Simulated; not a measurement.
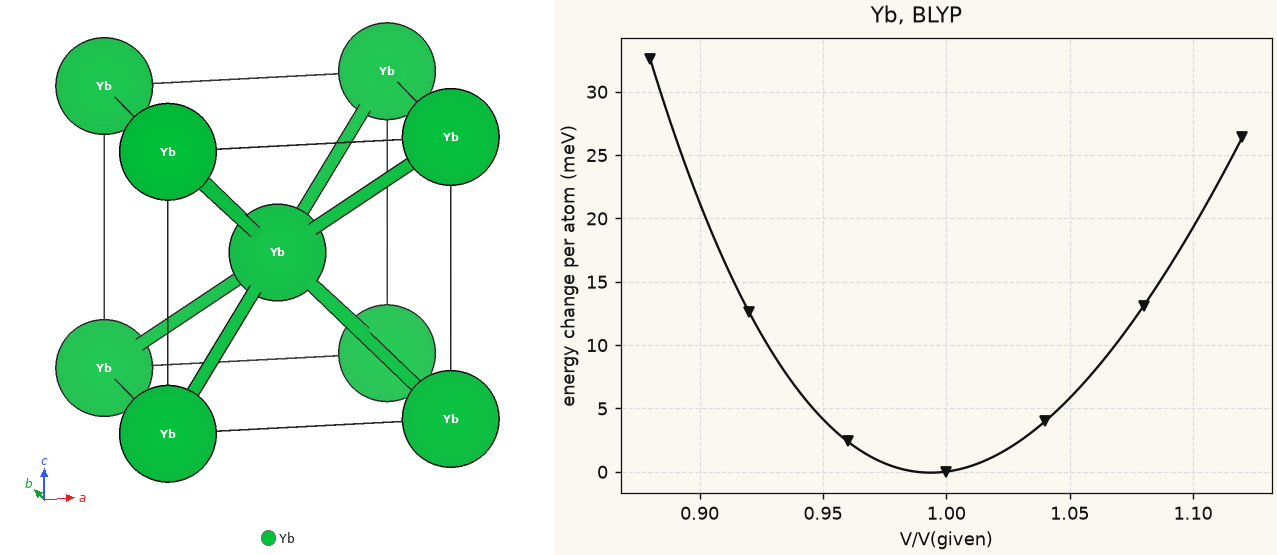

The picture above shows the energy change per atom against V/V(given) for Yb, space group Im-3m (No. 229). The conventional cell is drawn beside the plot.

Starting cell:
```yaml
crystal:
  lattice:
    - [-2.08690, 2.08690, 2.08690]
    - [2.08690, -2.08690, 2.08690]
    - [2.08690, 2.08690, -2.08690]
  atoms:
    - { symbol: Yb, position: [0.00000, 0.00000, 0.00000] }
```

Method: plane-wave DFT, scalar-relativistic PAW made under PBE with cores redone for the functional, no dispersion; the given relaxed cell is scaled uniformly, energy at zero smearing counts from the unscaled cell, pressure at the given Fermi-Dirac smearing is positive in compression. Level: BLYP, no spin polarisation.

wave cutoff 420 eV; smearing width 0.1 eV; k mesh 12×12×12.

V(given) is 36.36 Å³/atom.

From this curve and the settings, what does the calculation give for the pressure at the same points?

The pressure falls from 2.89 GPa at V/V(given) 0.88 to −1.59 GPa at 1.12, and changes sign near 1.00.

```csv
V/V(given),pressure (GPa)
0.88,2.89
0.92,1.70
0.96,0.74
1.00,-0.05
1.04,-0.68
1.08,-1.18
1.12,-1.59
```

Run times: 7 timed runs behind this (BLYP equation of state) needed 1.2 to 2.2 s of wall time each (median 2 s), on 2 threads of Arm Neoverse V1. The hosts were shared, so the times are rough. The program was a development build.
